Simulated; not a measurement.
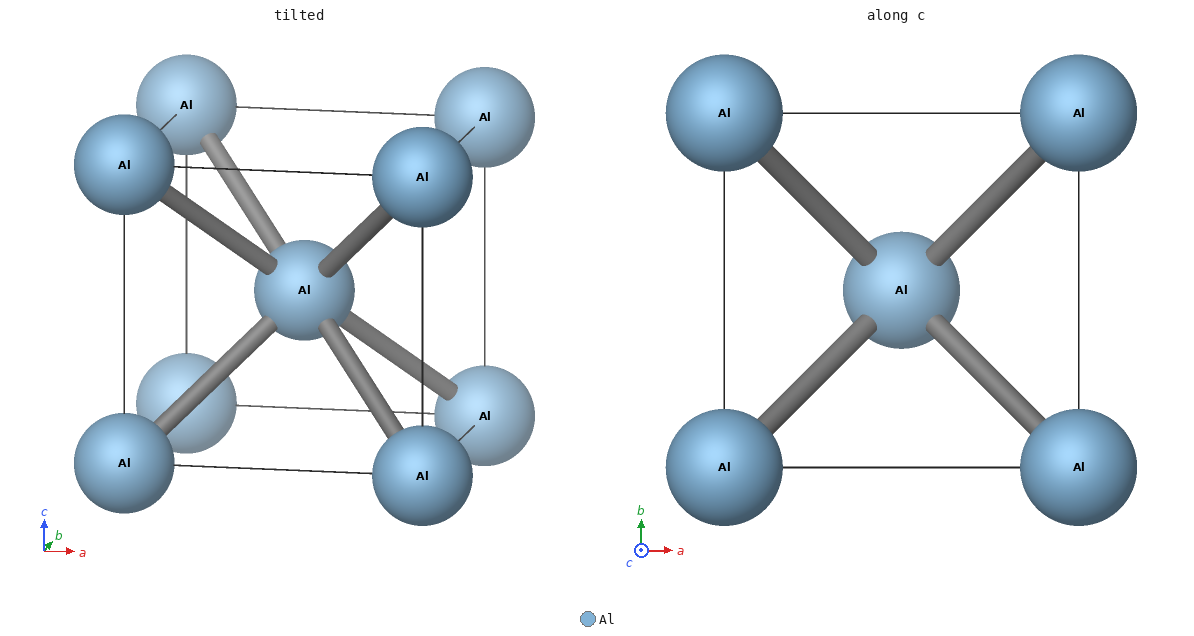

The image is a ball-and-stick drawing of a crystal, viewed slightly off an axis and along the c axis. One conventional unit cell is framed, with atoms on its boundary repeated.

Al, body-centred cubic (W type), space group Im-3m (No. 229), a = 3.236 Å, b = 3.236 Å, c = 3.236 Å, α = 90.00°, β = 90.00°, γ = 90.00°. The structure comes from a structure type filled with this element by a generator (whether the element takes this form wasn't checked). Earlier steps of the study may have refined or changed the cell and positions. An electronic-structure calculation with the program was run on it.

This one geometry was computed with an electronic-structure code (DFT, plane waves, PAW) at three levels of theory: PBE, LDA and r2SCAN.

Which level gives the highest pressure at this volume, and what does that say about its equilibrium volume?

Answer. Highest: PBE (0.0 GPa), which points to the largest equilibrium volume. Lowest, with the smallest volume: LDA (-3.0 GPa) and r2SCAN (-3.2 GPa). Levels within 0.5 GPa of each other can't be told apart.

How does the band gap change with the level of theory?

Answer. All levels give a metal.

Collect the results in a table.

Answer.
| level | cutoff (eV) | k-mesh of the run's cell | gap (eV) | pressure (GPa) |
| --- | --- | --- | --- | --- |
| PBE | 420 | 24×24×24 | metal | 0.0 |
| LDA | 420 | 24×24×24 | metal | -3.0 |
| r2SCAN | 500 | 24×24×24 | metal | -3.2 |

Gaps are taken on the k-mesh, the band path or extra points of each run.

Wall times: LDA single point, 33 s; r2SCAN single point, 49 s; PBE elastic-constant run, 2.8 min. They ran on one thread of Intel Xeon at 2.5 GHz (Skylake/Cascade Lake). Launch command: `dft run input.yaml --threads 1 --pin off --max-ram 2560MiB --backend cpu --events-out ev --progress --plain --runs-dir out`. This isn't a like-for-like benchmark. The hosts were shared, and the program was a development build.
